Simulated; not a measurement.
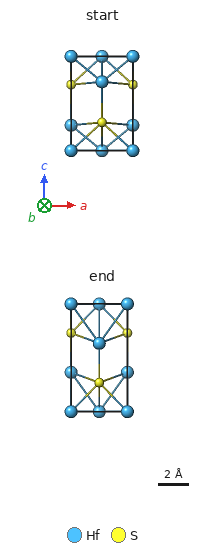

The structure of solid Hf2S (built on the Cu2Sb type) (coarse preliminary run) before (top) and after (bottom) a relaxation, at one scale.

Style: ball-and-stick. Shown: the cell of the calculation, along the b axis.

Case: Cu2Sb type (P4/nmm, No. 129).

All numbers below come from DFT r2SCAN, scalar-relativistic, plane waves, PAW. Settings: plane-wave cutoff 500 eV; k-point mesh 4 × 4 × 4; occupations gaussian; smearing width 0.1 eV; no spin polarisation; cell and atoms relaxed; force threshold 0.04 eV/Å; at most 70 steps.

Question: What changed between the two?

Answer: After 7 accepted moves (8 points after the start) the energy has fallen by 911 meV per atom. Largest force component: 7 eV/Å at the start, 0.022 eV/Å at the end. Pressure: 14.73 GPa at the start and 0.15 GPa at the end. The SCF was repeated once at an unchanged geometry on a basis and grid sized afresh for the cell, which shifted the energy by 0.1 meV per atom at most. The largest moves relative to the cell, 0.69 Å, are those of Hf atoms. Largest moves by element: Hf 0.69 Å, S 0.22 Å. The drawn cell changes as follows: a = b 4.178 → 3.807 Å (−8.9 %), c 6.374 → 7.282 Å (+14.2 %); the volume changes by −5.1 %. Some distances before and after: Hf–Hf 4.162 → 3.331 Å, Hf–Hf 2.706 → 3.271 Å, Hf–Hf 2.954 → 2.692 Å, Hf–S 2.960 → 2.781 Å. The space group stays P4/nmm (No. 129). Cost: 3.7 min on 1 thread of Arm Neoverse V2 (shared host), peak memory 0.63 GiB.

Limits of the set-up: the k-point mesh may be coarse for a cell with partly filled bands.
